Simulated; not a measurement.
System: Ti, space group Fm-3m (No. 225) (one of a set of cubic test structures, which need not be the stable phase).

Method: equation of state of a cubic crystal from periodic Kohn-Sham density functional theory without spin, third-order Birch-Murnaghan fit to the free energies; pressure corrected for the finite basis (development build). Level: r2SCAN.

- structure type: fcc
- atoms in cell: 1
- space group number: 225
- lattice centring: face-centred primitive
- k mesh: 14×14×14
- occupation method: Fermi–Dirac
- occupation width: 0.1 eV
- wave cutoff: 740 eV
- datasets: hand-made PAW
- density tolerance: 1e−09 eV
- bands: 10
- density cutoff ratio: 4
- search for lower states: default
- xc grid level: 2

Describe the result: the energy above the lowest point against volume. The volume takes the values 16.00, 16.53, 17.05, 17.57, 18.09 Å³/atom.

A third-order Birch–Murnaghan fit gives V0 = 17.40 Å³/atom, B0 = 111 GPa and B′ = 3.3. The energy above the lowest point is 43.1 meV/atom at volume 16.00 Å³/atom and 8.5 meV/atom at 18.09 Å³/atom; the lowest computed point is at volume 17.57 Å³/atom (0.0 meV/atom), and no other minimum shows among the points.

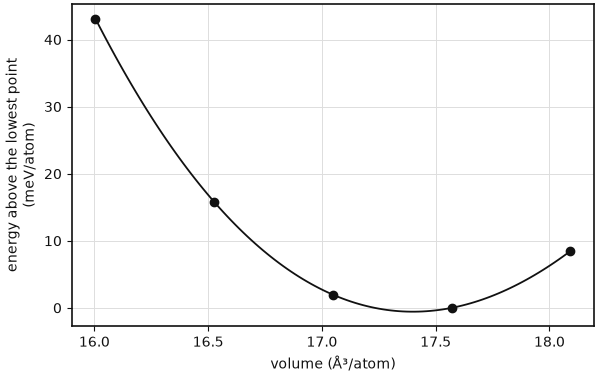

Limits of the calculation: cubic model structure, not the ambient form; modest k-mesh, values are not fully converged in k.
